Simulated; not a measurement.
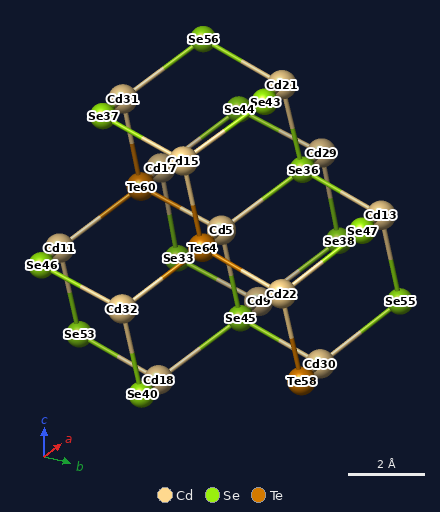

Starting structure of crystalline Cd32Se24Te8 (a generated structure, set up in P1). Style: ball-and-stick. Shown: the atoms within 5.8 Å of the atom that moves most (axes of the cell of the calculation (origin shifted)), from a free direction.

These are results of an electronic-structure code, DFT, PBEsol, PAW, plane waves, not measurements.

Settings: plane-wave cutoff 420 eV; k-point mesh 1 × 1 × 1; mesh shifted by (0.25, 0.25, 0.25); no spin polarisation; cell relaxed at fixed shape; force threshold 0.03 eV/Å; at most 80 steps.

```
CELL_PARAMETERS angstrom
12.36464 0.00000 0.00000
0.00000 12.36464 0.00000
0.00000 0.00000 12.36464
ATOMIC_POSITIONS crystal
Cd 0.99870 0.00120 0.99859
Cd 0.99951 0.99944 0.50116
Cd 0.00154 0.50133 0.00004
Cd 0.00164 0.50045 0.50019
Cd 0.50121 0.99995 0.00206
Cd 0.50029 0.99896 0.49885
Cd 0.49828 0.49839 0.00429
Cd 0.50142 0.49816 0.50147
Cd 0.24686 0.25189 0.00109
Cd 0.25289 0.25031 0.49835
Cd 0.24755 0.74865 0.99953
Cd 0.24981 0.75476 0.50072
Cd 0.74982 0.24894 0.99917
Cd 0.75150 0.25020 0.49925
Cd 0.74863 0.74988 0.00155
Cd 0.74956 0.75189 0.50139
Cd 0.25443 0.00057 0.25204
Cd 0.24717 0.99902 0.74980
Cd 0.25057 0.50098 0.25052
Cd 0.24993 0.50285 0.74978
Cd 0.74916 0.99897 0.24676
Cd 0.74928 0.99791 0.74800
Cd 0.75032 0.49783 0.25056
Cd 0.74777 0.49954 0.75041
Cd 0.99962 0.24743 0.24874
Cd 0.00192 0.24710 0.75068
Cd 0.00059 0.75056 0.24879
Cd 0.99738 0.74867 0.75103
Cd 0.50031 0.25341 0.25121
Cd 0.49735 0.25209 0.74962
Cd 0.50059 0.75130 0.25178
Cd 0.50087 0.74950 0.75059
Se 0.12329 0.12386 0.12215
Se 0.12225 0.12567 0.62592
Se 0.12739 0.62613 0.62743
Se 0.62756 0.12621 0.12654
Se 0.62320 0.62467 0.12815
Se 0.37468 0.37512 0.12485
Se 0.37317 0.37770 0.62579
Se 0.37849 0.87428 0.62881
Se 0.87061 0.37383 0.12521
Se 0.87483 0.37386 0.62749
Se 0.87391 0.87730 0.12365
Se 0.37403 0.12309 0.37349
Se 0.37488 0.12637 0.87657
Se 0.37270 0.62510 0.87552
Se 0.87632 0.12241 0.87797
Se 0.87456 0.62531 0.37635
Se 0.87544 0.62869 0.87466
Se 0.12579 0.37677 0.37728
Se 0.12346 0.37547 0.87614
Se 0.12435 0.87629 0.37181
Se 0.12559 0.87410 0.87632
Se 0.62372 0.37810 0.37923
Se 0.62550 0.37359 0.87657
Se 0.62562 0.87650 0.37495
Te 0.12465 0.62171 0.12698
Te 0.62557 0.12470 0.62325
Te 0.62480 0.62759 0.62418
Te 0.37520 0.87459 0.12592
Te 0.87394 0.87450 0.62519
Te 0.37573 0.62645 0.37309
Te 0.87696 0.12559 0.37773
Te 0.62852 0.87234 0.87558
```

Predict the outcome.

Answer. The largest move is that of Cd5, 0.21 Å roughly along +b. Largest moves by element: Cd 0.21 Å, Se 0.14 Å, Te 0.09 Å. The cell stays as it was. Near-neighbour distances that change, for instance: Cd15–Te64 2.632 → 2.797 Å, Cd17–Te60 2.662 → 2.785 Å, Cd31–Te60 2.674 → 2.787 Å, Cd22–Te64 2.670 → 2.779 Å. Bond angles that change, for instance: Te60–Cd5–Te64 109.2° → 103.1°, Se36–Cd5–Se45 109.2° → 115.3°, Cd5–Te64–Cd15 108.6° → 113.4°. The space group stays P1 (No. 1). Over 4 geometry steps the energy falls by 26.0 meV per atom. Largest force component: 1.2 eV/Å at the start, 0.016 eV/Å at the end. The pressure goes from 0.42 to 0.00 GPa.

The end point in the same view:

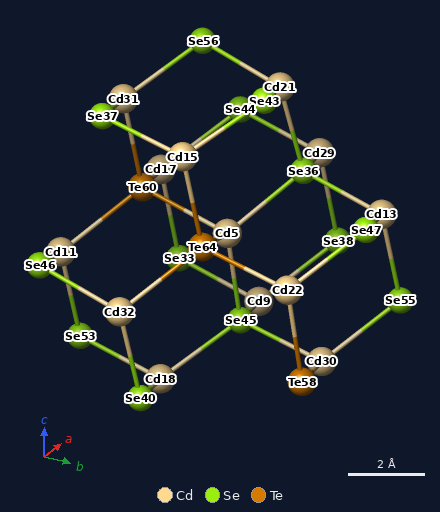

Time and hardware: the run behind this (64 atoms in its input) took 7.3 s of wall time on one NVIDIA GB200 GPU, with 8 threads of Arm Neoverse V2. Command: `dft run in.yaml --threads 8 --pin off --max-ram 118750MiB --runs-dir r --events-out ev --progress --plain --backend cuda --devices 0, --max-vram 170GiB`. The host was shared, so the time is rough. The program was a development build.
